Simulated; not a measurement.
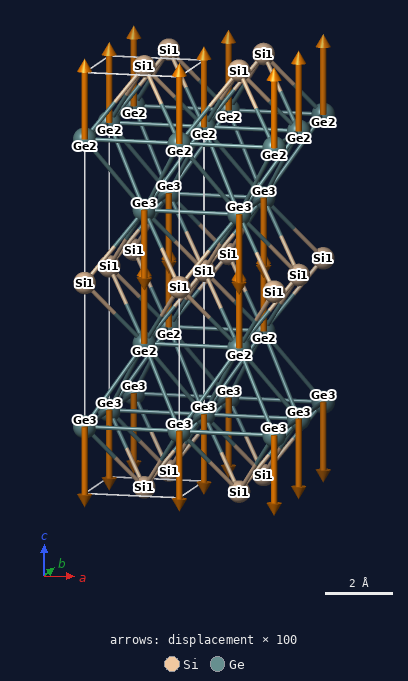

A relaxation of a crystal of SiGe₂ (a generated structure, set up in I4/mmm). The starting structure is drawn; orange arrows show the displacements (the part carried along by the change of the cell is left out), 100 times their true length.

Style: ball-and-stick. Shown: the conventional cell (2 times the calculation's cell), repeated 2 × 2 × 1 with one cell outlined, slightly off an axis. Lengths and directions refer to the drawn axes.

Theory: DFT PBE, scalar-relativistic, plane waves, PAW.

The input:
```yaml
crystal:
  lattice:
    - [-1.4631498319, 1.4631498319, 6.395051445]
    - [1.4631498319, -1.4631498319, 6.395051445]
    - [1.4631498319, 1.4631498319, -6.395051445]
  atoms:
    - { symbol: Si, position: [0.5, 0.5, 0.0] }
    - { symbol: Ge, position: [0.8416682651, 0.8416682651, 0.0] }
    - { symbol: Ge, position: [0.1583317349, 0.1583317349, 0.0] }
basis:
  ecutwfc: 420
kpoints:
  mp_grid: { grid: [22, 22, 22] }
hamiltonian:
  xc: pbe
scf:
  occupations: { method: gaussian, width: 0.1 }
output:
  forces: true
  stress: true
  eigenvalues: true
  write_density: true
  write_potential: true
  elf: true
  volumetric_format: npy
relax:
  adjacent_minimum: "off"
  f_tol: 0.01
  max_steps: 80
  cell: { stress_tol: 0.05 }
```

Command:
```bash
dft run input.yaml --threads 1 --pin off --max-ram 2560MiB --backend cpu --events-out ev --progress --plain --runs-dir out
```

Q: Atoms of which element are displaced furthest, and by how much?

A: Germanium: up to 0.024 Å, against 0.000 Å for silicon.

Q: What did the optimiser do to the structure, and how much energy did it gain?

A: The largest moves relative to the cell, 0.024 Å, are those of Ge2 and Ge3. Ge3 goes along −c. Si stays in place. The drawn cell changes as follows: a = b 2.926 → 2.859 Å (−2.3 %), c 12.790 → 13.314 Å (+4.1 %); the volume changes by −0.7 %. Near-neighbour distances that change, for instance: Ge2–Ge3 3.127 → 3.207 Å, Ge2–Ge2 2.926 → 2.859 Å, Si1–Ge2 2.895 → 2.903 Å. The space group stays I4/mmm (No. 139). Over 7 accepted moves (10 points after the start) the energy falls by 10.2 meV per cell of the calculation. The largest force component goes from 0.077 to 0.00017 eV/Å. Pressure: −0.54 GPa at the start and 0.00 GPa at the end. The line search rejected the trial step at point 4 of the run, counted from 0. The SCF was repeated twice at an unchanged geometry on a basis and grid sized afresh for the cell, which shifted the energy by less than 0.05 meV per cell of the calculation at most. Cost: 12 min on 1 thread of Arm Neoverse V1, with other jobs on the host, peak memory 1.1 GiB.
